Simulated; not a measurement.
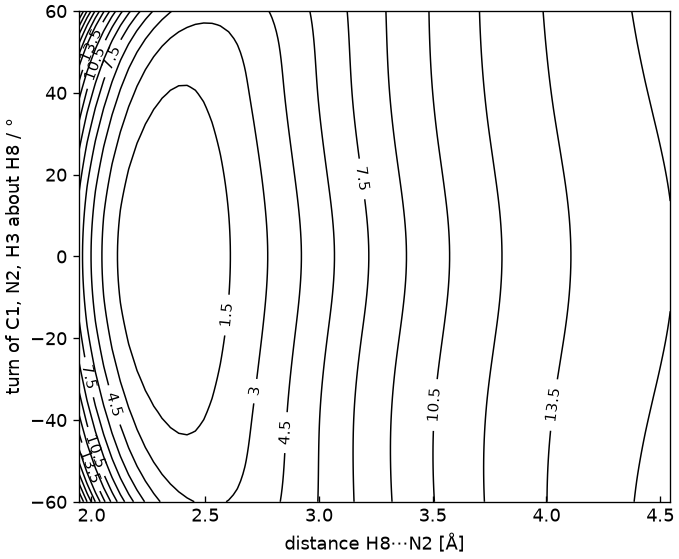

Energy landscape of the pair CHN···CHF₃. 
- The turn is about an axis along (−0.94, 0.33, 0.05) in the frame of the relaxed pair, normal to the line between the partners.
- Coordinates scanned: (1) distance H8···N2; (2) turn of C1, N2, H3 about H8.
- The scan uses a 13 × 13 grid.
- Points are written as (first, second).
- All energies are given in kJ/mol relative to the lowest grid point.
- All numbers below come from RKS PBE0-D4/def2-SVPD.

The picture shows contour lines labelled in kJ/mol. Between grid points the surface is interpolated. 

> Where are the wells?

The lowest grid point is at (2.318 Å, 0°). No other kind of well shows on this grid. The highest grid point, (1.944 Å, 60°), lies 24.6 kJ/mol above the lowest. Round the minimum the two coordinates are nearly uncoupled.

Grid values (kJ/mol):

```
turn of C1, N2, H3 about H8 ↓, distance H8···N2 →  1.944  2.024  2.156  2.318  2.503  2.708  2.930  3.167  3.418  3.682  3.959  4.246  4.544
                                               60   24.6   17.3    9.6    5.0    3.5    4.0    5.7    7.9   10.0   11.9   13.4   14.6   15.5
                                               50   16.9   11.3    5.7    2.7    2.2    3.4    5.5    7.8   10.0   11.8   13.3   14.5   15.4
                                               40   12.6    8.0    3.6    1.6    1.6    3.1    5.3    7.7    9.9   11.7   13.2   14.4   15.3
                                               30    9.9    6.0    2.4    0.9    1.2    2.9    5.1    7.5    9.7   11.6   13.1   14.3   15.1
                                               20    8.1    4.7    1.5    0.4    0.9    2.6    4.9    7.3    9.5   11.4   13.0   14.1   15.0
                                               10    7.1    3.9    1.0    0.1    0.8    2.4    4.7    7.1    9.4   11.3   12.9   14.1   15.0
                                                0    6.7    3.6    0.9    0.0    0.7    2.4    4.6    7.0    9.3   11.2   12.8   14.0   15.0
                                              −10    7.1    3.9    1.0    0.1    0.8    2.4    4.7    7.1    9.4   11.3   12.9   14.1   15.0
                                              −20    8.1    4.7    1.5    0.3    0.9    2.6    4.9    7.3    9.5   11.4   13.0   14.2   15.0
                                              −30    9.9    6.0    2.4    0.8    1.2    2.8    5.1    7.5    9.7   11.6   13.1   14.3   15.1
                                              −40   12.5    8.0    3.6    1.5    1.5    3.0    5.2    7.6    9.8   11.7   13.2   14.4   15.3
                                              −50   16.4   10.9    5.4    2.5    2.0    3.2    5.3    7.7    9.9   11.7   13.3   14.5   15.4
                                              −60   23.0   15.9    8.5    4.2    2.9    3.6    5.4    7.6    9.8   11.7   13.3   14.5   15.5
```

Each point was launched as `dft run input.yaml --threads 1 --pin off --max-ram 2560MiB --backend cpu --events-out ev --progress --plain --runs-dir out`. The whole map (169 points run) took 9.6 min on 1 thread of Intel(R) Xeon(R) 6975P-C (Granite Rapids), with other jobs on the host.
